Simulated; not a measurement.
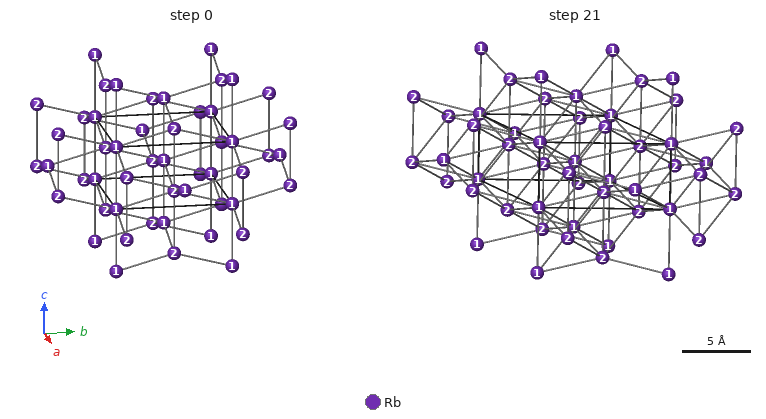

The structure of crystalline Rb (a generated structure, set up in I4_1/amd) before (left) and after (right) a relaxation, at one scale.

A ball-and-stick model of the conventional cell (2 times the calculation's cell), seen slightly off an axis. Lengths and directions refer to the drawn axes.

Phase: beta-Sn type.

All numbers below come from DFT, revPBE, plane waves (420 eV) with PAW, scalar-relativistic.

The input:
```yaml
crystal:
  lattice:
    - [-4.3752418631, 4.3752418631, 2.3888820573]
    - [4.3752418631, -4.3752418631, 2.3888820573]
    - [4.3752418631, 4.3752418631, -2.3888820573]
  atoms:
    - { symbol: Rb, position: [0.0, 0.0, 0.0] }
    - { symbol: Rb, position: [0.75, 0.25, 0.5] }
hamiltonian:
  xc: revpbe
  pseudopotentials:
    kind: paw
    paw:
      Rb: "pseudopotentials/Rb.paw"
basis:
  ecutwfc: 420
  fft_grid_basis: typed
kpoints:
  mp_grid: { grid: [8, 8, 5], shift: [0, 0, 0] }
magnetization:
  spin_polarized: false
scf:
  occupations: { method: fermi_dirac, width: 0.1 }
relax:
  max_steps: 60
  f_tol: 0.01
  cell: {}
```

Question: What changed between the two?

Answer: The largest moves relative to the cell, 0.050 Å, are those of Rb1 and Rb2. Rb2 goes along [1 −1 0]. The volume changes by +10.2 %, with a = b 8.750 → 9.806 Å (+12.1 %), c 4.778 → 5.036 Å (+5.4 %), α 90.0° → 87.8°, β 90.0° → 87.8°, γ 90.0° → 56.5°. Some distances before and after: Rb1–Rb1 6.633 → 5.277 Å, Rb1–Rb2 4.535 → 5.064 Å, Rb1–Rb1 (another image) 4.778 → 5.036 Å. Among the angles between lasting bonds that change: Rb2–Rb1–Rb2 94.0° → 128.0°, Rb2–Rb1–Rb2 94.0° → 62.8°, Rb2–Rb1–Rb2 94.0° → 122.9°. The space group (tolerance 0.01 Å) goes from I4_1/amd (No. 141) to C2/c (No. 15). After 18 accepted moves (21 points after the start) the energy has fallen by 0.126 eV per cell of the calculation. Pressure: 0.33 GPa at the start and −0.01 GPa at the end. The line search rejected the trial step at point 14 of the run, counted from 0. The SCF was repeated twice at an unchanged geometry on a basis and grid sized afresh for the cell, which shifted the energy by 3.8 meV per cell of the calculation at most. The run took roughly 4 core-minutes on a shared host.
